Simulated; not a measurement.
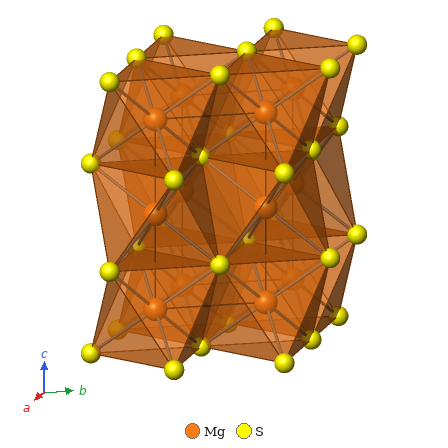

System: MgS, space group P6_3/mmc (No. 194) (cell built by us, not taken from a database). The picture shows the conventional cell.

Structure:
```
Mg S
1.0
     3.62949    0.00000    0.00000
    -1.81475    3.14323    0.00000
     0.00000    0.00000    6.13052
Mg S
2 2
Direct
  0.00000 0.00000 0.00000
  0.00000 0.00000 0.50000
  0.33333 0.66667 0.25000
  0.66667 0.33333 0.75000
```

How it was computed, with an electronic-structure code: perturbation theory at the zone centre of a relaxed insulator, optical modes (intensities summed over a level), dielectric tensors and Born charges, a negative frequency is imaginary, spin-unpolarised plane waves. Level: PBEsol.

periodic directions 3; potentials PAW; wave cutoff 420 eV; k mesh 6×6×4.

Predict the infrared spectrum of the zone-centre phonons.

The strongest infrared line is at 260.3 cm⁻¹, followed by 249.8 (53 % of it).

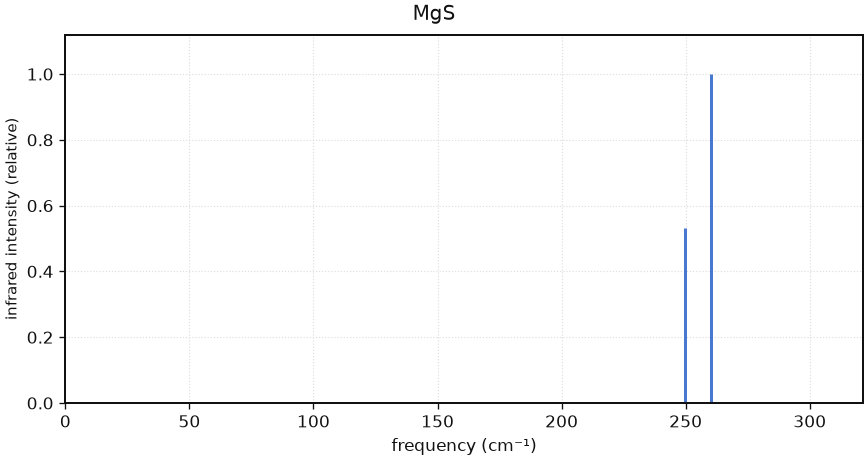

The spectrum is scaled to its strongest line. These are zero-field (TO) frequencies; inactive modes don't show.

Caveats: response not fully shown to be converged on the k mesh.

The PBEsol phonon run behind this took 26 s on 2 threads of Intel Xeon 6975P-C (Granite Rapids), with a peak memory of 0.76 GiB. The command was `dft run input.yaml --threads 2 --pin off --max-ram 2211MiB --backend cpu --events-out ev --progress --plain --runs-dir out`. The host was shared, and the program was a development build.
